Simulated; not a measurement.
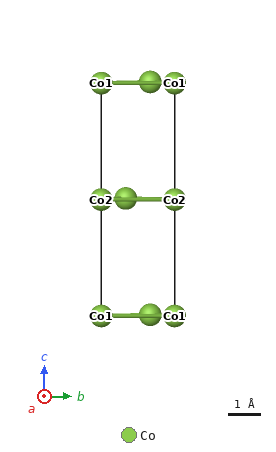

This is the input geometry for a relaxation of a crystal of Co (built on the C_186 type) (coarse preliminary run). Style: ball-and-stick. Shown: the cell of the calculation, along the a axis.

Case: C type (P6_3mc, No. 186).

These are results of an electronic-structure code, DFT PBE, scalar-relativistic, plane waves, PAW, not measurements.

Input file:
```yaml
crystal:
  lattice:
    - [2.7075214758, 0.0, 0.0]
    - [-1.3537607379, 2.3447823793, 0.0]
    - [0.0, 0.0, 7.4429472366]
  atoms:
    - { symbol: Co, position: [0.0, 0.0, 0.0], spin: 0.13 }
    - { symbol: Co, position: [0.0, 0.0, 0.5], spin: 0.13 }
    - { symbol: Co, position: [0.3333333333, 0.6666666667, 0.005], spin: 0.13 }
    - { symbol: Co, position: [0.6666666667, 0.3333333333, 0.505], spin: 0.13 }
basis:
  ecutwfc: 420
kpoints:
  mp_grid: { grid: [9, 9, 4] }
hamiltonian:
  xc: pbe
scf:
  occupations: { method: gaussian, width: 0.1 }
  lower_state_search: "off"
output:
  forces: true
  stress: true
  eigenvalues: true
  populations: true
magnetization:
  spin_polarized: true
relax:
  adjacent_minimum: "off"
  f_tol: 0.04
  max_steps: 70
  cell: { stress_tol: 0.4 }
```

Where does the relaxation end?

Answer. The energy falls by 9168 meV per atom in 21 accepted moves (23 points after the start). The largest force component goes from 0.83 to 0.0027 eV/Å. The pressure goes from 291.50 to 0.05 GPa. The SCF was repeated twice at an unchanged geometry on a basis and grid sized afresh for the cell, which shifted the energy by 1.6 meV per atom at most. The largest moves relative to the cell, 1.00 Å, are those of Co1, Co2, Co3 and Co4. Co4 goes along +c. The drawn cell changes as follows: a = b 2.708 → 2.483 Å (−8.3 %), c 7.443 → 8.125 Å (+9.2 %); the volume changes by −8.2 %. Among the contacts that change: Co1–Co4 4.002 → 2.486 Å, Co1–Co3 1.564 → 2.486 Å, Co1–Co1 2.708 → 2.483 Å. New near contacts form: Co1–Co4 (4.00 → 2.49 Å), Co2–Co3 (4.00 → 2.49 Å). The space group (tolerance 0.01 Å) goes from P6_3mc (No. 186) to P6_3/mmc (No. 194).

Step by step:

```json
{"step": "0", "E − E(0), meV/atom": "0.00", "largest force component, eV/Å": "0.8308", "pressure, GPa": "291.50", "volume, Å³/atom": "11.813", "note": ""}
{"step": "1", "E − E(0), meV/atom": "-2597.10", "largest force component, eV/Å": "0.5466", "pressure, GPa": "188.80", "volume, Å³/atom": "12.992", "note": ""}
{"step": "2", "E − E(0), meV/atom": "-4331.09", "largest force component, eV/Å": "0.3410", "pressure, GPa": "117.40", "volume, Å³/atom": "14.219", "note": ""}
{"step": "3", "E − E(0), meV/atom": "-5424.21", "largest force component, eV/Å": "0.2314", "pressure, GPa": "64.81", "volume, Å³/atom": "15.475", "note": ""}
{"step": "4", "E − E(0), meV/atom": "-6000.52", "largest force component, eV/Å": "0.2221", "pressure, GPa": "21.93", "volume, Å³/atom": "16.562", "note": ""}
{"step": "5", "E − E(0), meV/atom": "-6219.53", "largest force component, eV/Å": "1.7297", "pressure, GPa": "6.68", "volume, Å³/atom": "16.478", "note": ""}
{"step": "6", "E − E(0), meV/atom": "-6514.31", "largest force component, eV/Å": "1.9460", "pressure, GPa": "-15.21", "volume, Å³/atom": "16.199", "note": ""}
{"step": "7", "E − E(0), meV/atom": "-6798.97", "largest force component, eV/Å": "2.2209", "pressure, GPa": "-19.68", "volume, Å³/atom": "15.334", "note": ""}
{"step": "8", "E − E(0), meV/atom": "-7126.81", "largest force component, eV/Å": "2.9341", "pressure, GPa": "-25.66", "volume, Å³/atom": "14.494", "note": ""}
{"step": "9", "E − E(0), meV/atom": "-7495.94", "largest force component, eV/Å": "2.9212", "pressure, GPa": "-31.18", "volume, Å³/atom": "13.625", "note": ""}
{"step": "10", "E − E(0), meV/atom": "-7997.85", "largest force component, eV/Å": "1.7222", "pressure, GPa": "-21.38", "volume, Å³/atom": "12.786", "note": ""}
{"step": "11", "E − E(0), meV/atom": "-8308.61", "largest force component, eV/Å": "0.6973", "pressure, GPa": "-8.43", "volume, Å³/atom": "12.349", "note": ""}
{"step": "12", "E − E(0), meV/atom": "-8418.65", "largest force component, eV/Å": "0.3481", "pressure, GPa": "-6.44", "volume, Å³/atom": "12.573", "note": ""}
{"step": "13", "E − E(0), meV/atom": "-8517.40", "largest force component, eV/Å": "0.3161", "pressure, GPa": "-5.54", "volume, Å³/atom": "12.682", "note": ""}
{"step": "14", "E − E(0), meV/atom": "-8637.17", "largest force component, eV/Å": "0.1055", "pressure, GPa": "-5.45", "volume, Å³/atom": "12.629", "note": ""}
{"step": "15", "E − E(0), meV/atom": "-8721.89", "largest force component, eV/Å": "0.6230", "pressure, GPa": "-8.23", "volume, Å³/atom": "12.718", "note": ""}
{"step": "16", "E − E(0), meV/atom": "-8903.14", "largest force component, eV/Å": "0.3417", "pressure, GPa": "-6.36", "volume, Å³/atom": "12.071", "note": ""}
{"step": "17", "E − E(0), meV/atom": "-9071.24", "largest force component, eV/Å": "0.0144", "pressure, GPa": "-3.77", "volume, Å³/atom": "11.471", "note": ""}
{"step": "18", "E − E(0), meV/atom": "-9160.56", "largest force component, eV/Å": "0.0680", "pressure, GPa": "1.58", "volume, Å³/atom": "10.922", "note": ""}
{"step": "19", "E − E(0), meV/atom": "-9165.03", "largest force component, eV/Å": "0.0024", "pressure, GPa": "-0.43", "volume, Å³/atom": "11.003", "note": ""}
{"step": "20", "E − E(0), meV/atom": "-9165.70", "largest force component, eV/Å": "0.0002", "pressure, GPa": "0.11", "volume, Å³/atom": "10.972", "note": ""}
{"step": "21", "E − E(0), meV/atom": "-9167.27", "largest force component, eV/Å": "0.0002", "pressure, GPa": "-2.40", "volume, Å³/atom": "10.972", "note": "same geometry, new basis"}
{"step": "22", "E − E(0), meV/atom": "-9168.50", "largest force component, eV/Å": "0.0027", "pressure, GPa": "0.06", "volume, Å³/atom": "10.843", "note": ""}
{"step": "23", "E − E(0), meV/atom": "-9168.37", "largest force component, eV/Å": "0.0027", "pressure, GPa": "0.05", "volume, Å³/atom": "10.843", "note": "same geometry, new basis"}
```

Final geometry:

```xyz
4
Lattice="2.4827 0.0000 0.0000 -1.2414 2.1501 0.0000 0.0000 0.0000 8.1249" Properties=species:S:1:pos:R:3 pbc="T T T"
Co    1.2414    2.1501    7.1294
Co    1.2414    2.1501    3.0669
Co    0.0000    1.4334    1.0362
Co    1.2414    0.7167    5.0986
```

After the run, drawn alike:

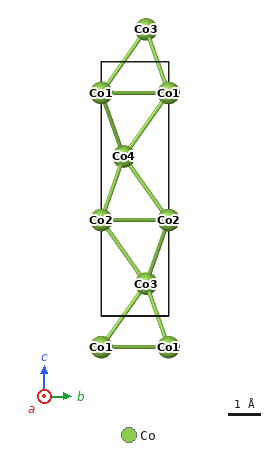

Time and hardware: the PBE cell relaxation behind this (4 atoms in its input) took 7.5 min (wall time) on one thread (processor not recorded). The program was a development build.
